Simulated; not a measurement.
**BN: 7 runs along one coordinate**

System: BN (slab, 2 atoms in the cell).
Method: DFT r2SCAN, scalar-relativistic, plane waves, PAW, no spin polarisation.

The 7 runs differ only in the geometry, by a strain of the cell at fixed fractional positions. Against run 4, the strain is εxx = η and εyy = η.

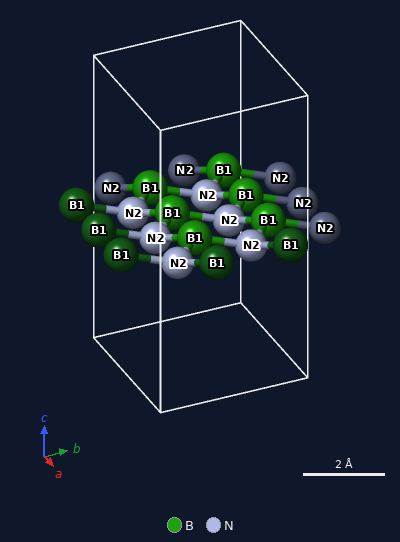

Figure 1. The structure of run 4 (ball-and-stick view of the 3 × 2 repeat of the cell, with the vacuum cut short, seen slightly off an axis; neighbours outside the cell are drawn fainter; atoms are numbered from 1 in the order of the input).

### Input of run 4
```yaml
crystal:
  lattice:
    - [2.505, 0.0, 0.0]
    - [-1.2525, 2.1693936365, 0.0]
    - [0.0, 0.0, 28.0]
  atoms:
    - { symbol: B, position: [0.3333333333, 0.6666666667, 0.5051071429] }
    - { symbol: "N", position: [0.6666666667, 0.3333333333, 0.4948928571] }
  periodic: [true, true, false]
basis:
  ecutwfc: 500
kpoints:
  mp_grid: { grid: [12, 12, 1] }
hamiltonian:
  xc: r2scan
scf:
  occupations: { method: gaussian, width: 0.02 }
output:
  forces: true
  stress: true
  eigenvalues: true
```

Command:
```bash
dft run input.yaml --threads 4 --pin off --max-ram 12288MiB --backend cpu --events-out ev --progress --plain --runs-dir out
```

Lattice vectors (Å) and fractional positions of run 4:
```
   2.505000    0.000000    0.000000
  -1.252500    2.169394    0.000000
   0.000000    0.000000   28.000000
B   0.333333  0.666667  0.505107
N   0.666667  0.333333  0.494893
```

Run 6 differs from it as follows:
```diff
-    - [2.505, 0.0, 0.0]
-    - [-1.2525, 2.1693936365, 0.0]
+    - [2.602, 0.0, 0.0]
+    - [-1.301, 2.2533981006, 0.0]
```

### Results, with one run withheld

```csv
run,strain parameter η (%),"free energy per atom, from the lowest run given (meV)",gap on the mesh (eV)
1,−7.6647,373.76,3.57
2,−5.7485,193.40,3.73
3,−3.8323,76.20,3.88
4,0.0000,0.00,4.12
5,1.9561,28.49,4.21
6,3.8723,?,?
7,5.7884,187.64,4.33
```

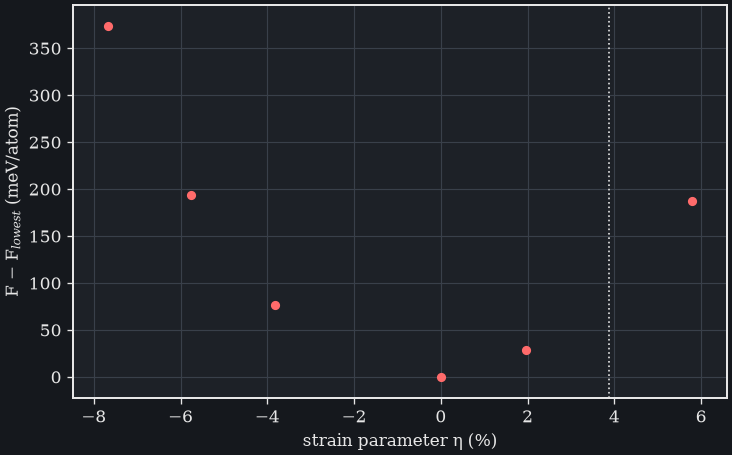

Figure 2. Free energy per atom of the runs given; the dotted line marks run 6.

Fit the runs given and predict run 6.

A cubic polynomial in the coordinate, fitted to the 6 runs given, misses them by at most 0.48 meV per atom. With x = η + 1.5835, it reads F = 7.6814 − 15.014 x + 6.4853 x² − 0.15446 x³ (meV per atom). At run 6 it gives 93.72 meV per atom, and the run itself gives 92.66. The fit has its minimum at η = −0.3737 %. The gap on the mesh goes, without turning, from 3.57 eV in run 1 to 4.33 eV in run 7; run 6 has 4.28 eV. These are gaps of this functional on this mesh, which can miss the band edges; they aren't the measured gap.

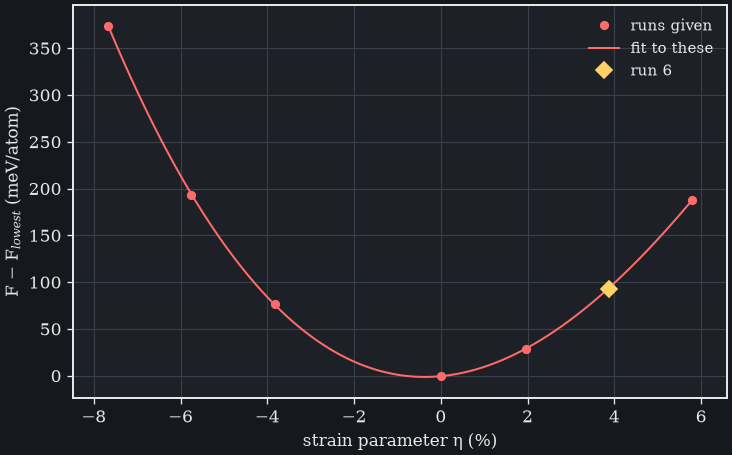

Figure 3. The fit and the withheld run.

### Output, shortened to warnings, some set-up lines, iterations and results (run 6)
```
Basis set: ecut = 500 eV, 4207 PW (Γ), exchange–correlation on 80×80×864 points (64 copies of the dense FFT grid, shifted against one another)
Symmetry: 6 space group operations
k-points: 19 of 144 (time reversal used)
Initial density: superposition of atomic densities (neutral atoms: chi_scale 0, normalization atom), corrected by the library's trained network
[...]
SCF iter   1: F=—  HF=-543.212548 eV  |F-HF|=—  |Δ(HF+E_count)|=         —  Δρ=4.05e-3  dr2=3.47e-2  dr2_τ=2.29e-1  ethr=1.77e-3  ⟨swp⟩=9.2  Hψ=1642  notcnv=0
SCF iter   2: F=—  HF=-543.271821 eV  |F-HF|=—  |Δ(HF+E_count)|=   5.93e-2  Δρ=3.00e-3  dr2=2.01e-2  dr2_τ=1.76e-3  ethr=4.33e-4  ⟨swp⟩=3.3  Hψ=536  notcnv=0
SCF iter   3: F=—  HF=-543.268259 eV  |F-HF|=—  |Δ(HF+E_count)|=   3.56e-3  Δρ=1.49e-3  dr2=2.25e-3  dr2_τ=9.45e-5  ethr=2.51e-4  ⟨swp⟩=3.8  Hψ=436  notcnv=0
SCF iter   4: F=—  HF=-543.268975 eV  |F-HF|=—  |Δ(HF+E_count)|=   7.15e-4  Δρ=1.09e-4  dr2=1.69e-5  dr2_τ=8.37e-6  ethr=2.81e-5  ⟨swp⟩=5.4  Hψ=468  notcnv=0
SCF iter   5: F=—  HF=-543.269026 eV  |F-HF|=—  |Δ(HF+E_count)|=   5.11e-5  Δρ=5.27e-5  dr2=2.51e-6  dr2_τ=1.23e-7  ethr=2.11e-7  ⟨swp⟩=3.5  Hψ=377  notcnv=0
SCF iter   6: F=—  HF=-543.269032 eV  |F-HF|=—  |Δ(HF+E_count)|=   5.89e-6  Δρ=1.93e-5  dr2=5.48e-7  dr2_τ=2.66e-8  ethr=3.14e-8  ⟨swp⟩=2.3  Hψ=317  notcnv=0
SCF iter   7: F=-543.269032 eV  HF=-543.269032 eV  |F-HF|=1.36e-8  |Δ(HF+E_count)|=   2.00e-7  Δρ=3.94e-6  dr2=1.92e-8  dr2_τ=4.46e-10  ethr=1.25e-9  ⟨swp⟩=8.3  Hψ=1156  …
SCF 1 converged in 7 iterations: F = -543.269032 eV  dr2 = 1.92e-8
SCF converged after 7 iterations
Free energy (F): -543.269032 eV
Harris-Foulkes:  -543.269032 eV  (|F-HF|=1.36e-8)
Internal energy: -543.269032 eV  (E = F + TS)
E sigma→0 (E₀):  -543.269032 eV
Fermi energy:    -4.162082 eV
--- Per-component energies (eV) ---
  E_band       = -105.282317
  E_kinetic    = 175.703694
  E_local      = -6597.211392  (includes V_loc(G=0)·N_el)
  E_nonlocal   = 55.959636
  E_hartree    = 3199.436782
  E_xc         = -88.989527
  E_vxc        = -123.554084  (∫ρ·V_xc dr)
  E_paw        = -208.796192  (= ΣΔE_a)
  E_vpaw       = -22.314730  (= ΣTr[D̂ρ^β])
  E_aug_tail   = 0.000017  (compensation charges beyond the density's cutoff)
  E_vtau       = 7.260270  (kinetic-family band-sum trace: ∫τ·v_τ [+ j·A + Jᵃ·Aᵃ] dr)
  E_ewald      = 2920.675957
  E_core_change = -0.048007  (= ΣΔE_core)
  E_smearing   = -0.000000  (= −TS)
  E_closure    = 0.000000  (closes the sum)
  Σ components = -543.269032   (vs F -543.269032, Δ=0.00e0)
--- Forces (eV/Å), atoms counted from 1 ---
  atom   1  B      0.00000000     0.00000000    -4.37556307
  atom   2  N     -0.00000000    -0.00000000     4.37558021
  max |Σ_I F_I| component: 1.71e-5 eV/Å
--- 2D stress c σ (N/m, compression-positive) ---
      -11.904058      -0.000000       0.000000
       -0.000000     -11.904058      -0.000000
        0.000000       0.000000       0.000000
  P = ½ c Tr σ = -11.9041 N/m
  ° read free of the cell's end (the report's vacuum.weakly_bound_levels)
```

Cost: 7 timed runs behind this (r2SCAN single point; inputs of 2 atoms) took 2.3 to 2.9 s of wall time each (median 2.8 s), on 4 threads of Arm Neoverse V1. The hosts were shared with other jobs. The program was a development build.
